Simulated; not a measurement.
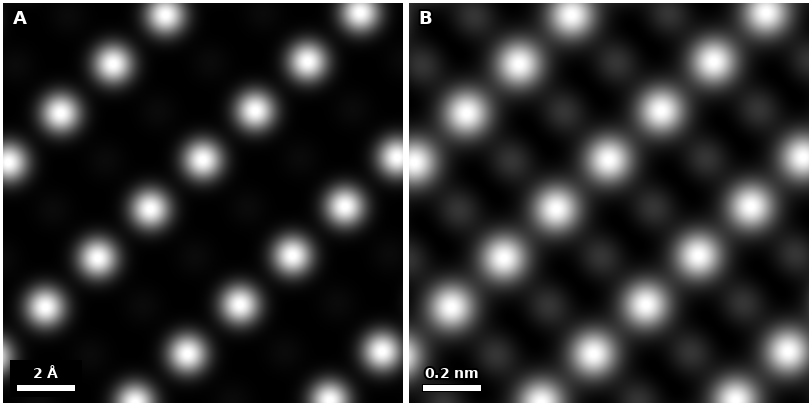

Two simulated images of the same area of LiLaO2 (P4/mmm, No. 123) along [110], with a probe of 1.12 Å. One is incoherent Z contrast (Z^1.7 per atom), the other the projected potential of neutral atoms blurred by the probe (iDPC-like, thin sample). Brightness is counted from the darkest point of the image. Model: the input geometry of an electronic-structure calculation (not necessarily at equilibrium); the starting structure was generated, so it need not be a known form of this composition.

**Which panel is which, and how can one tell?**

A is the Z-contrast image and B the potential image. The columns of 1 O + 1 Li per repeat reach about 4 % of the brightest peak (1 La + 1 O) in A but about 21 % in B, mainly since the potential grows much more slowly with atomic number. The O + Li columns show clearly in B alone.

The HSE06 single point behind this (4 atoms in its input) took 10 s on 4 threads (processor not recorded). Launch command: `dft run input.yaml --threads 4 --pin off --max-ram 3686MiB --backend cpu --events-out ev --progress --plain --runs-dir out`. The program was a development build.
